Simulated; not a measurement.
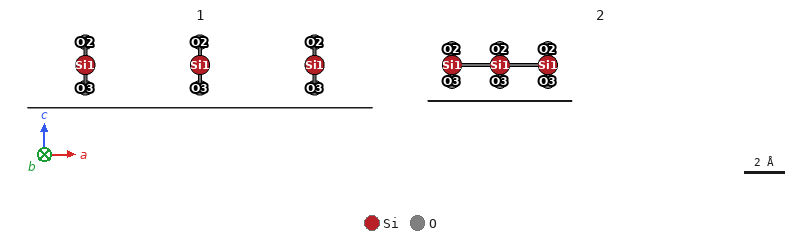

Two geometries of a free-standing layer of SiO2 (a generated structure, set up in P2/m) (coarse preliminary run), drawn at one scale. One is the start of a relaxation, the other its converged end. A ball-and-stick model of the 3 × 2 repeat of the cell, outlined in the plane, without the vacuum, seen along the b axis.

The calculation used an electronic-structure code, DFT PBE, scalar-relativistic, plane waves, PAW. Set-up: plane-wave cutoff 420 eV; k-point mesh 8 × 6 × 1; occupations gaussian; smearing width 0.1 eV; no spin polarisation; cell and atoms relaxed; force threshold 0.04 eV/Å; at most 70 steps.

> Which geometry has the lower energy?

Structure 1 is the relaxed one. The largest moves, 0.55 Å, are those of O2 and O3. O2 goes at 52° to the normal (+c side). Si stays in place. In the plane the drawn cell goes a 7.242 → 17.320 Å (+139.2 %), b 7.196 → 5.009 Å (−30.4 %). Near-neighbour distances that change, for instance: Si1–Si1 2.414 → 5.773 Å, Si1–Si1 (another image) 3.598 → 2.504 Å, Si1–O2 2.548 → 1.700 Å, Si1–O2 (another image) 1.435 → 1.700 Å. New near contacts form, among them: Si1–O2 (2.55 → 1.70 Å), Si1–O3 (2.55 → 1.70 Å), Si1–Si1 (another periodic image) (3.60 → 2.50 Å). Near contacts open, among them: Si1–Si1 (2.41 → 5.77 Å). Over 40 accepted moves (52 points after the start) the energy falls by 1926 meV per atom. The largest force component goes from 6.6 to 0.0011 eV/Å. At 12 points the geometry stayed and the basis and grid were re-selected for the new cell (energy shift of 74.0 meV per atom at most each time). The program noted that it reset the height of the cell. Cost: 2.7 min on 1 thread of Intel(R) Xeon(R) 6975P-C (Granite Rapids), with other jobs on the host, peak memory 0.56 GiB.
